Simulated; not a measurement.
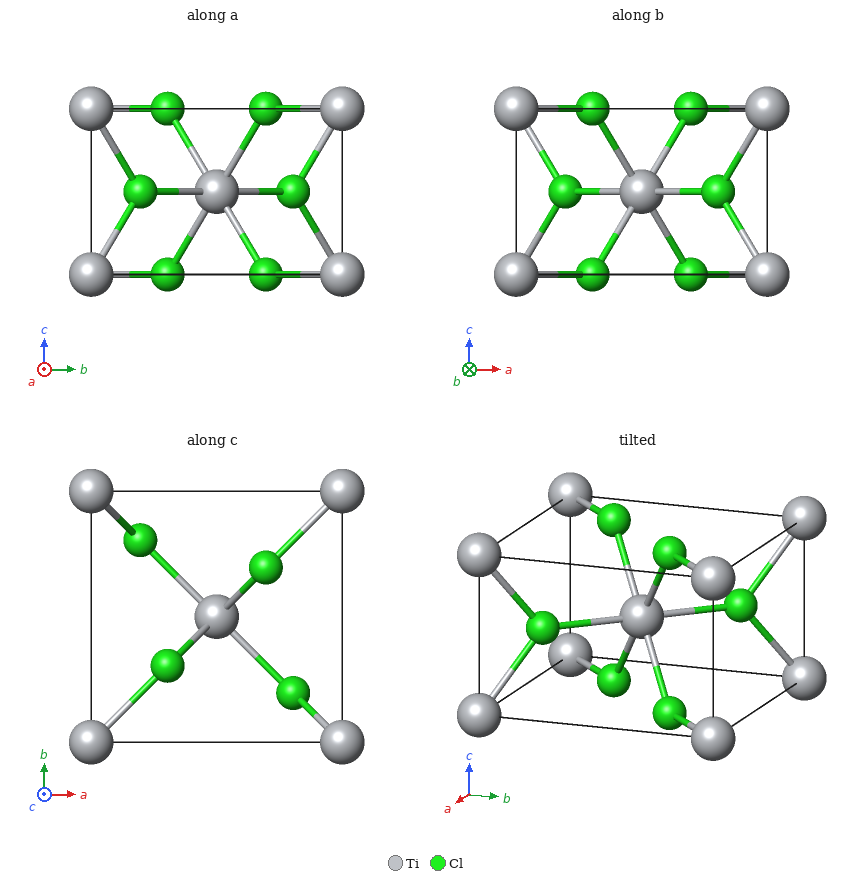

Drawn in the ball-and-stick manner and seen along the a axis, along the b axis, along the c axis and slightly off an axis. The box is the conventional unit cell; atoms on or close to its faces, edges and corners are drawn wherever they repeat.

Lattice parameters: a = 6.091 Å, b = 6.091 Å, c = 4.021 Å, α = 90.00°, β = 90.00°, γ = 90.00°. Put a along x and b in the xy plane.

Question: Transcribe the picture into a POSCAR file, with free fractional coordinates to two decimals.

Answer:
```
Ti Cl
1.0
     6.091    0.000    0.000
     0.000    6.091    0.000
     0.000    0.000    4.021
Ti Cl
2 4
Direct
  0.00 0.00 0.00
  0.50 0.50 0.50
  0.30 0.30 0.00
  0.70 0.70 0.00
  0.80 0.20 0.50
  0.20 0.80 0.50
```

The cell started as a structure type filled with these elements by a generator (whether the compound takes this form wasn't checked). The picture shows the end point of a geometry optimisation with DFT PBE+U, scalar-relativistic, plane waves, PAW.

Cost: the PBE+U cell relaxation behind this (6 atoms in its input) took 3 min (wall time) on one thread of Intel Xeon at 2.5 GHz (Skylake/Cascade Lake), with a peak memory of 0.72 GiB. The host was shared, and the program was a development build.
